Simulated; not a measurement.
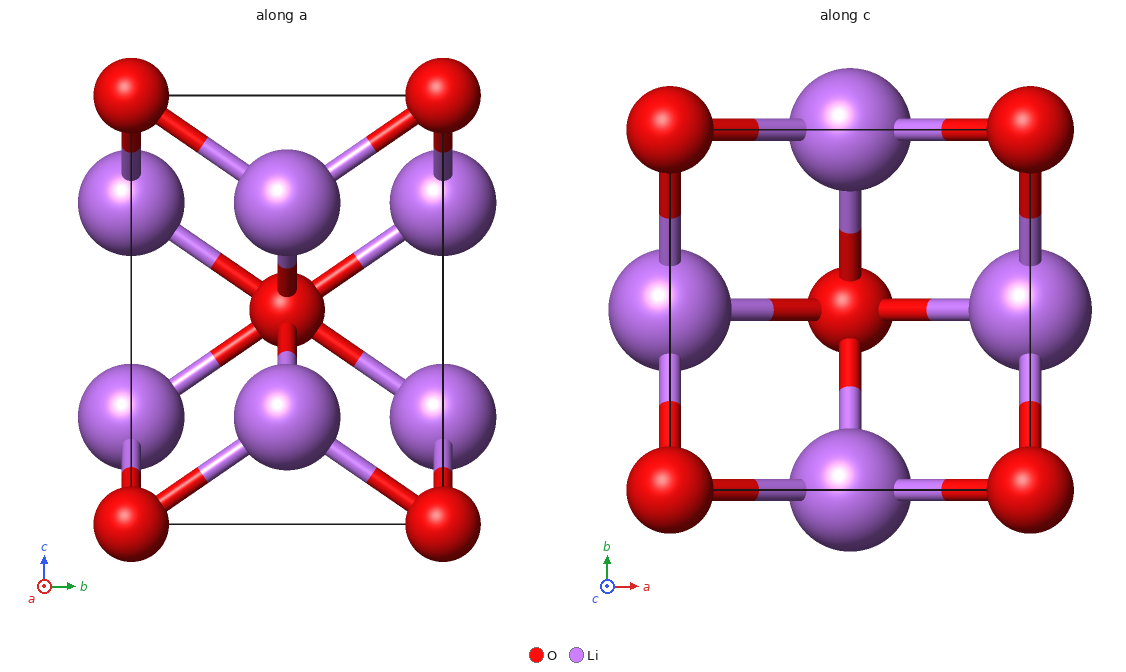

Ball-and-stick drawing of the structure, looking along the a axis and along the c axis. The parallelepiped is the conventional unit cell.

Li2O, space group I4/mmm (No. 139), a = 3.23 Å, b = 3.23 Å, c = 4.45 Å, α = 90.00°, β = 90.00°, γ = 90.00°.

The numbers come from DFT, r2SCAN, plane waves, PAW, using wavefunction cutoff 500 eV, k-points about 0.24 Å⁻¹ apart, no spin polarisation.

Is the electronic structure metallic or gapped?

An insulator at this level, with a gap of 5.71 eV, indirect; the smallest direct gap is 6.37 eV.

Under what pressure is the structure?

The computed pressure is 2.6 GPa (compressed: it would expand). The stress isn't hydrostatic: its largest component is 6.3 GPa in size.

The structure was taken from a structure type filled with these elements by a generator (whether the compound takes this form wasn't checked). The cell was then strained or its atoms displaced on purpose. It was run through an electronic-structure code as a DFT input.

The r2SCAN single point behind this (3 atoms in its input) took 1.4 s on 4 threads (processor not recorded). The program was a development build.
